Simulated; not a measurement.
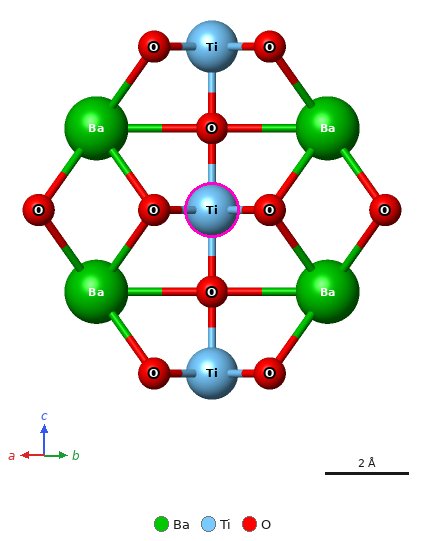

Perfect BaTiO3. A ball-and-stick model of the atoms within 5.4 Å of one point, in a slice 4.2 Å thick across the line of sight, seen along [110].

Computed with DFT, PBEsol, PAW, plane waves. (plane-wave cutoff 420 eV; k-point mesh 1 × 1 × 1; mesh shifted by (0.25, 0.25, 0.25); collinear spin) Fermi-Dirac smearing of 0.01 eV. The axes drawn are those of the host's conventional cell.

A titanium atom is replaced by bismuth at the ringed place, in charge state 0. The supercell has 40 sites, and the atoms are relaxed at the host's cell.

How do the neighbours respond?

Answer. In the host the Ti atom has 6 O at 1.99 Å; the Bi atom ends with 6 O at 2.12 Å. Of the host's atoms, an oxygen atom moves furthest from its site, by 0.16 Å. The cell's net moment is 1.00 μB.

The relaxed defect, seen from the same direction:

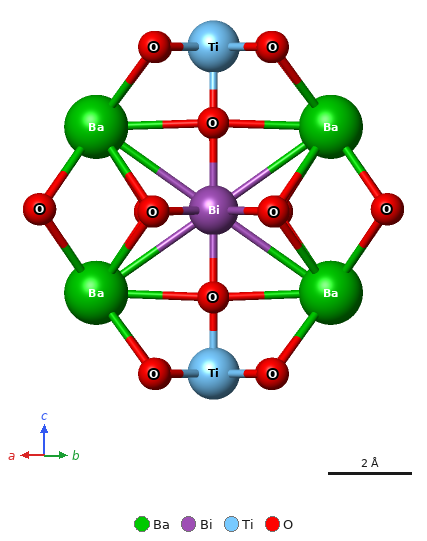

Limits of the set-up: the periodic images lie only 7.9 Å apart, so the values are limited by the cell's size.

Timing: the run behind this (40 atoms in its input, 3 SCF iterations) took 18 s (wall time) on one NVIDIA GB300 GPU, with 8 threads of Arm Neoverse V2. The machine was shared, and the program was a development build.
